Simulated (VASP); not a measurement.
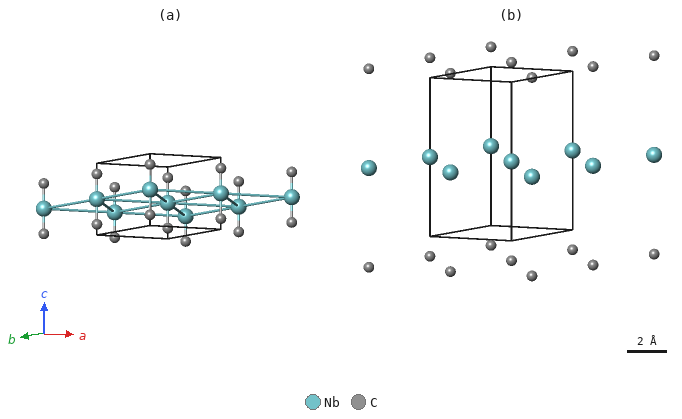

The structure of solid NbC₂ (a generated structure, set up in P6/mmm) before (left) and after (right) a relaxation, at one scale.

The picture is a ball-and-stick view of the cell of the calculation, repeated 2 × 2 × 1 with one cell outlined, seen from a free direction.

The run lets cell and atoms move.

Method: Kohn-Sham DFT of a periodic cell, PBE, VASP PAW PBE potentials, recommended in VASP 6.6.1.

The input:
```
SYSTEM = NbC2
PREC     = Normal         ! precision mode
ENCUT    = 520            ! plane-wave cutoff, eV
EDIFF    = 1E-4           ! SCF threshold, eV
ISMEAR   = 0              ! smearing method
SIGMA    = 0.15           ! smearing width, eV
LREAL    = .FALSE.        ! projectors in reciprocal space
LASPH    = .TRUE.         ! aspherical terms in the spheres
NELM     = 60             ! most SCF steps
ALGO     = Fast           ! electronic algorithm
ISIF     = 3              ! what is computed and relaxed
LWAVE    = .FALSE.        ! write WAVECAR
LCHARG   = .FALSE.        ! write CHGCAR
GGA      = PE             ! functional
IBRION   = 2              ! ionic algorithm
NSW      = 24             ! ionic steps
EDIFFG   = -0.08          ! ionic threshold
```

Command:
```bash
cat potpaw_PBE.64/Nb_sv/POTCAR potpaw_PBE.64/C/POTCAR > POTCAR
mpirun -np 1 vasp_std > vasp.out
```

**Describe what moved and what it gained.**

The relaxation stopped without meeting its thresholds, so the last structure isn't shown to be converged. After 23 geometry steps the energy has risen by 266.593 eV per cell of the calculation. Largest force component: 21 eV/Å at the start, 57 eV/Å at the end. The pressure goes from 129.96 to 60.88 GPa. The largest moves relative to the cell, 2.32 Å, are those of C atoms. Nb stays in place. The drawn cell changes as follows: a = b 3.868 → 4.450 Å (+15.0 %), c 3.830 → 8.472 Å (+121.2 %); the volume changes by +192.8 %. Some distances before and after: C–Nb 1.345 → 5.296 Å, C–C 1.141 → 2.120 Å, C–Nb 2.485 → 3.176 Å, Nb–Nb 3.868 → 4.450 Å. Near contacts open, among them: C–Nb (1.34 → 5.30 Å). The space group stays P6/mmm (No. 191). The run ends above its starting energy, so the optimiser went astray. The volume changes by over a tenth within one run on a fixed set of plane waves, so the end point should be relaxed again from the new cell. It ran on 1 thread of Intel(R) Xeon(R) Platinum 8259CL CPU @ 2.50GHz (Skylake/Cascade Lake), on a shared host.

Run time: the PBE cell relaxation behind this (3 atoms in its input) lasted 16 min of wall time on one MPI rank of Intel Xeon Platinum 8259CL (Skylake/Cascade Lake). The machine was shared, so the time is rough.
